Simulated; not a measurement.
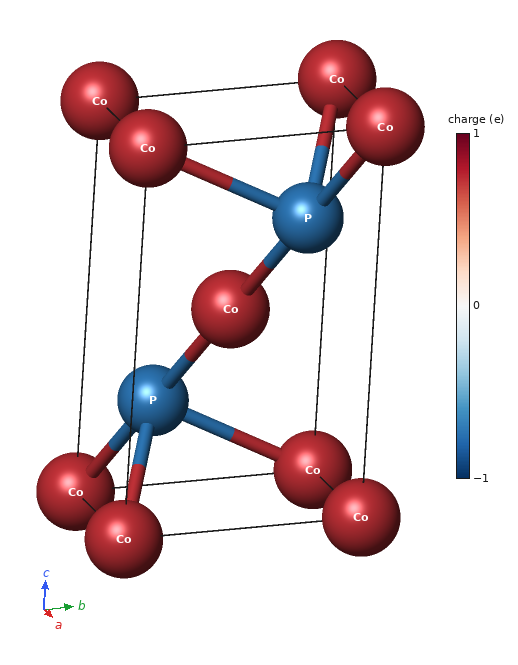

Crystal structure, ball-and-stick style, seen slightly off an axis. Lines trace the edges of the cell (the run's own, in a reduced setting). The atoms of this CoP cell are coloured by their Bader charge.

The numbers come from DFT, PAW plane waves, r2SCAN+U, using a cutoff energy of 500 eV, k-points about 0.35 Å⁻¹ apart, Fermi-Dirac smearing of 0.1 eV, U_eff = 2.43 eV on Co d, collinear spins. The state is ferromagnetic.

Question: Interpret the colouring.

Answer: Most positive: Co; most negative: P. Charges: about Co +0.7 e; P -0.7 e.

The geometry is that of a generated cell, made by putting these elements into a known structure type (the compound may or may not exist in this form), without relaxation. The program was used for an electronic-structure calculation on it.

At this level of theory the cell isn't at rest (stretched, at -7 GPa), so its distances can differ from those at equilibrium, the more so the softer the solid, and its magnetic state may change on relaxation.

Run time: the run behind this (4 atoms in its input) took 85 s (wall time) on one thread (processor not recorded). Command: `dft run input.yaml --threads 1 --pin off --max-ram 2560MiB --backend cpu --events-out ev --progress --plain --runs-dir out`. The program was a development build.
